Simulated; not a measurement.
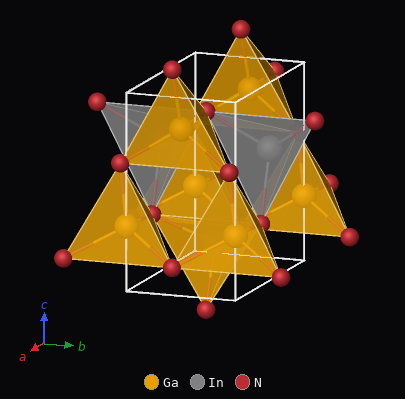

Drawn in the polyhedral manner and seen slightly off an axis. Lines trace the edges of the conventional unit cell. Some neighbours outside the box are added.

InGa$_{3}$N$_{4}$, space group Pm (No. 6), a = 5.32 Å, b = 3.26 Å, c = 5.69 Å, α = 90.00°, β = 90.12°, γ = 90.00°.

Level of theory and settings: unnamed code, DFT, PBE, plane waves, PAW, a 420 eV plane-wave basis, k-points about 0.28 Å⁻¹ apart, Fermi-Dirac smearing of 0.02 eV, no spin polarisation.

**How large a gap does the method give, if there is one?**

A semiconductor at this level, with a gap of 1.00 eV, direct.

**Give the pressure and its sign.**

The computed pressure is 5.5 GPa (compressed: it would expand).

The structure was taken from a structure type filled with these elements by a generator (whether the compound takes this form wasn't checked). Earlier steps of the study, as a rule a relaxation of our own, may have changed the cell and positions, so they can lie some per cent off the listed ones. It went into a calculation with the program.

At this level of theory the run's own cell isn't at rest (compressed, at 5 GPa), so its distances can differ from those at equilibrium, the more so the softer the solid.

Run time: the PBE band structure behind this (8 atoms in its input) took 14 s on 4 threads of Arm Neoverse V2, with a peak memory of 0.65 GiB. Launch command: `dft run input.yaml --threads 4 --pin off --max-ram 6451MiB --backend cpu --events-out ev --progress --plain --runs-dir out`. The host was shared, so the time is rough. The program was a development build.
